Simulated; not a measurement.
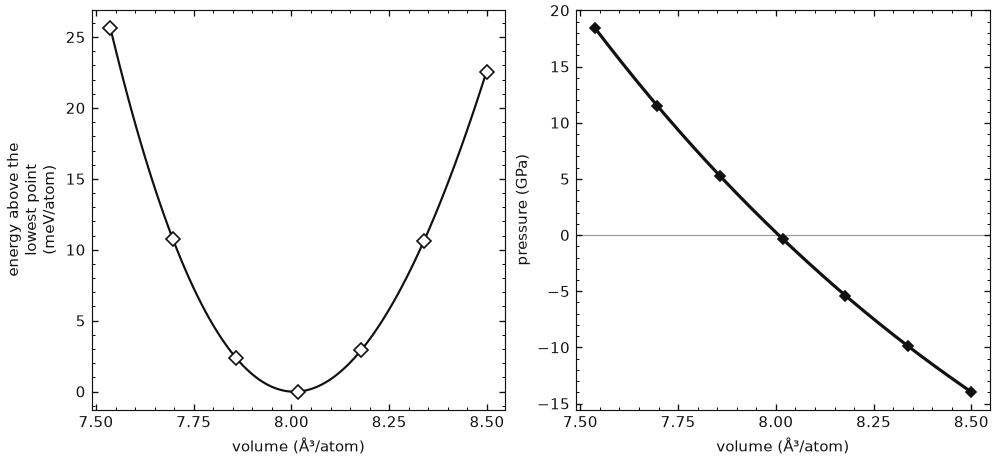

The figure shows the energy above the lowest point and pressure against volume for SiO₂, space group Fm-3m (No. 225) (one of a set of cubic test structures, which need not be the stable phase).

Computed with a development build: equation of state of a cubic crystal from periodic Kohn-Sham density functional theory without spin, third-order Birch-Murnaghan fit to the free energies; pressure corrected for the finite basis. Level: PBE.

- structure type: fluorite
- atoms in cell: 3
- space group number: 225
- lattice centring: face-centred primitive
- k mesh: 41×41×41
- occupation method: Fermi–Dirac
- occupation width: 0.06123 eV
- wave cutoff: 420 eV
- datasets: soft-1 PAW
- density tolerance: 1e−07 eV
- bands: 12
- density cutoff ratio: 4
- search for lower states: default

**How stiff is the solid, and where is its volume at rest?**

A third-order Birch–Murnaghan fit gives V0 = 8.01 Å³/atom, B0 = 267 GPa and B′ = 4.4.

**How does the pressure vary with volume?**

It falls from 18.5 GPa at volume 7.5367 Å³/atom to −13.9 GPa at 8.4989 Å³/atom, and changes sign near 8.01 Å³/atom.

Caveats: cubic model structure, not the ambient form.
